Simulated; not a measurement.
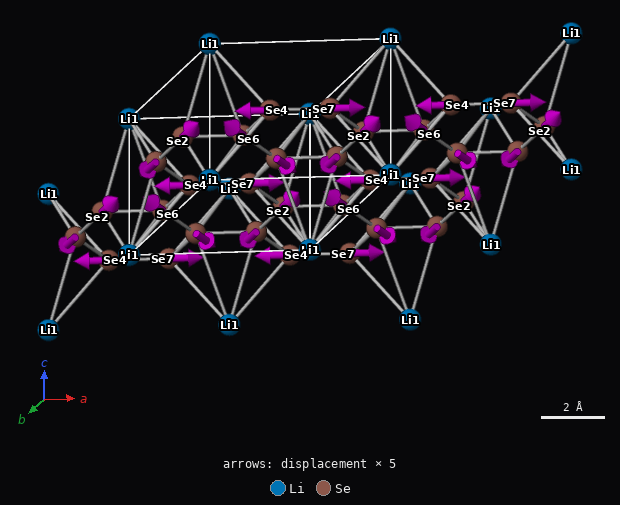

This is a relaxation of crystalline LiSe$_{6}$ (a generated structure, set up in P6/mmm) (coarse preliminary run). The starting structure is drawn; purple arrows show the displacements (the part carried along by the change of the cell is left out), 5 times their true length.

A ball-and-stick model of the cell of the calculation, repeated 2 × 2 × 1 with one cell outlined, seen from a free direction.

Level of theory: DFT PBE, scalar-relativistic, plane waves, PAW.

Input file:
```yaml
crystal:
  lattice:
    - [5.84249614, 0.0, 0.0]
    - [-2.92124807, 5.05975008, 0.0]
    - [0.0, 0.0, 4.95067308]
  atoms:
    - { symbol: Li, position: [0.0, 0.0, 0.0] }
    - { symbol: Se, position: [0.0, 0.33361241, 0.5] }
    - { symbol: Se, position: [0.66638759, 0.66638759, 0.5] }
    - { symbol: Se, position: [0.33361241, 0.0, 0.5] }
    - { symbol: Se, position: [0.0, 0.66638759, 0.5] }
    - { symbol: Se, position: [0.33361241, 0.33361241, 0.5] }
    - { symbol: Se, position: [0.66638759, 0.0, 0.5] }
basis:
  ecutwfc: 420
kpoints:
  mp_grid: { grid: [3, 3, 4] }
hamiltonian:
  xc: pbe
scf:
  occupations: { method: gaussian, width: 0.1 }
  lower_state_search: "off"
output:
  forces: true
  stress: true
  eigenvalues: true
relax:
  adjacent_minimum: "off"
  f_tol: 0.04
  max_steps: 70
  cell: { stress_tol: 0.4 }
```

Command:
```bash
dft run input.yaml --threads 1 --pin off --max-ram 2048MiB --backend cpu --events-out ev --progress --plain --runs-dir out
```

Q: Atoms of which element are displaced furthest, and by how much?

A: Selenium: up to 0.23 Å, against 0.00 Å for lithium.

Q: What happened in the run?

A: Over 15 accepted moves (17 points after the start) the energy falls by 4522 meV per atom. The largest force component goes from 0.29 to 0.0021 eV/Å. The pressure goes from 101.17 to 0.03 GPa. The SCF was repeated twice at an unchanged geometry on a basis and grid sized afresh for the cell, which shifted the energy by 89.7 meV per atom at most. The largest moves relative to the cell, 0.23 Å, are those of Se2, Se3, Se4, Se5, Se6 and Se7. Se3 goes along [1 1 0]. Li stays in place. The volume changes by +57.0 %, with a = b 5.842 → 8.082 Å (+38.3 %), c 4.951 → 4.063 Å (−17.9 %). Among the contacts that change: Se2–Se5 1.944 → 3.154 Å, Se2–Se6 1.949 → 2.464 Å, Li1–Se2 3.151 → 3.193 Å. Near contacts open: Se2–Se5 (1.94 → 3.15 Å), Se3–Se6 (1.94 → 3.15 Å), Se4–Se7 (1.94 → 3.15 Å). The space group stays P6/mmm (No. 191).

The PBE cell relaxation behind this (7 atoms in its input) needed 1.9 min on one thread of Intel Xeon Platinum 8259CL (Skylake/Cascade Lake), with a peak memory of 0.57 GiB. The host was shared, and the program was a development build.
